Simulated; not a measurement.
# Calculations on ThSi$_{2}$

Part 1: Relaxation

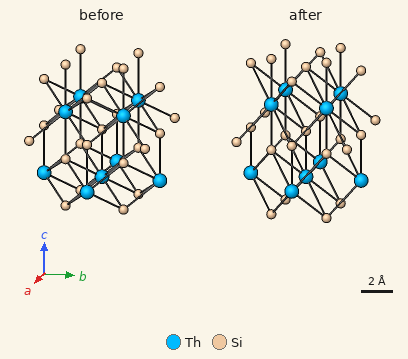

The structure of solid ThSi$_{2}$ (built on the MoSi2 type) (coarse preliminary run) before (left) and after (right) a relaxation, at one scale.

Style: ball-and-stick. Shown: the atoms within 5.8 Å of the atom that moves most (axes of the conventional cell (2 times the calculation's cell)), slightly off an axis. Lengths and directions refer to the drawn axes.

The calculation used DFT PBE, scalar-relativistic, plane waves, PAW. Settings: plane-wave cutoff 420 eV; k-point mesh 6 × 6 × 6; occupations gaussian; smearing width 0.05 eV; no spin polarisation; cell relaxed at fixed volume; force threshold 0.04 eV/Å; at most 40 steps.

> What changed between the two?

The largest moves relative to the cell, 0.45 Å, are those of Si atoms. Th stays in place. The drawn cell changes at constant volume: a = b 3.969 → 3.782 Å (−4.7 %), c 9.714 → 10.701 Å (+10.2 %). Among the contacts that change: Si–Si 3.259 → 2.829 Å, Si–Th 3.231 → 3.472 Å, Si–Th 3.257 → 3.137 Å. Among the angles between lasting bonds that change: Th–Si–Th 120.6° → 100.8°, Th–Si–Th 119.7° → 129.6°, Th–Si–Th 75.8° → 66.0°. The space group stays I4/mmm (No. 139). Over 5 accepted moves (6 points after the start) the energy falls by 0.523 eV per cell of the calculation. The largest force component goes from 0.31 to 0.033 eV/Å. The pressure goes from −9.86 to −12.81 GPa. The SCF was repeated once at an unchanged geometry on a basis and grid sized afresh for the cell, which shifted the energy by 1.5 meV per cell of the calculation at most.

Part 2: Relaxation

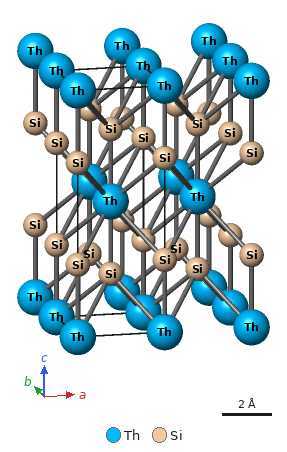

Starting structure of a crystal of ThSi₂ (built on the MoSi2 type) (coarse preliminary run). A ball-and-stick model of the conventional cell (2 times the calculation's cell), repeated 2 × 2 × 1 with one cell outlined, seen from a free direction. Lengths and directions refer to the drawn axes.

Case: volume 24.231 Å^3/atom.

Method: DFT PBE, scalar-relativistic, plane waves, PAW.

Input file:
```yaml
crystal:
  lattice:
    - [-1.8587704882, 1.8587704882, 5.2599056891]
    - [1.8587704882, -1.8587704882, 5.2599056891]
    - [1.8587704882, 1.8587704882, -5.2599056891]
  atoms:
    - { symbol: Th, position: [0.0, 0.0, 0.0] }
    - { symbol: Si, position: [0.2931270089, 0.2931270089, 0.0] }
    - { symbol: Si, position: [0.7068729911, 0.7068729911, 0.0] }
basis:
  ecutwfc: 420
  ecutrho_ratio: 4
kpoints:
  mp_grid: { grid: [6, 6, 6] }
hamiltonian:
  xc: pbe
scf:
  occupations: { method: gaussian, width: 0.05 }
output:
  forces: true
  stress: true
  eigenvalues: true
relax:
  f_tol: 0.04
  max_steps: 40
  cell: { stress_tol: 0.4, fix: [volume] }
```

Run as
```bash
dft run input.yaml --threads 2 --pin off --max-ram 3072MiB --backend cpu --events-out ev --progress --plain --runs-dir out
```

What does the optimiser find from here?

The largest moves relative to the cell, 0.011 Å, are those of Si2 and Si3. Si2 goes along +c. Th stays in place. The drawn cell changes at constant volume: a = b 3.718 → 3.704 Å (−0.4 %), c 10.520 → 10.600 Å (+0.8 %). Among the contacts that change: Th1–Si2 3.084 → 3.118 Å. The space group stays I4/mmm (No. 139). The energy falls by 4.7 meV per cell of the calculation in 2 accepted moves (3 points after the start). Largest force component: 0.13 eV/Å at the start, 0.0023 eV/Å at the end. The pressure goes from −10.62 to −10.90 GPa. The SCF was repeated once at an unchanged geometry on a basis and grid sized afresh for the cell, which shifted the energy by less than 0.05 meV per cell of the calculation at most.

Final geometry:

```
Th Si
1.0
    -1.85176    1.85176    5.29979
     1.85176   -1.85176    5.29979
     1.85176    1.85176   -5.29979
Th Si
1 2
Cartesian
  0.0000 0.0000 10.5996
  0.0000 0.0000 3.1176
  0.0000 0.0000 7.4819
```

Part 3: A change

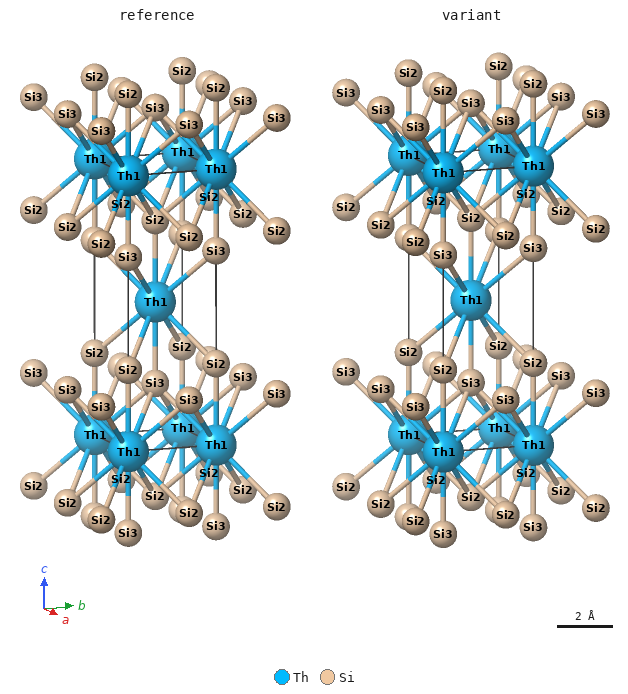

Left: a crystal of ThSi₂ (built on the MoSi2 type). Right: the same structure after one change, at the same scale. The picture is a ball-and-stick view of the conventional cell (2 times the calculation's cell), seen slightly off an axis. Lengths and directions refer to the drawn axes.

All numbers below come from DFT PBE, scalar-relativistic, plane waves, PAW. Set-up: plane-wave cutoff 420 eV; k-point mesh 14 × 14 × 14; occupations gaussian; smearing width 0.05 eV; no spin polarisation.

### What was changed?

The volume is changed by +7.0 %. The cell's shape and the atoms are relaxed at that volume.

### And its effect?

Energy change: +25.8 meV per atom. Pressure: 0.0 GPa before, −5.5 GPa after. Cell: a = b 3.449 → 3.546 Å (+2.8 %), c 10.316 → 10.446 Å (+1.3 %). Volume +7.0 %. The largest moves relative to the cell, 0.009 Å, are those of Si2 and Si3. Si3 goes along +c. Th stays in place. Near-neighbour distances before and after: Si–Th 3.226 → 3.301 Å, Si–Th 3.046 → 3.075 Å. The space group stays I4/mmm (No. 139).

Cost: 4 timed runs behind this (PBE fixed-volume relaxation; inputs of 3 atoms) took 5.2 to 31 s of wall time each, on 2 threads of Arm Neoverse V1. The hosts were shared, so the times are rough. The program was a development build.
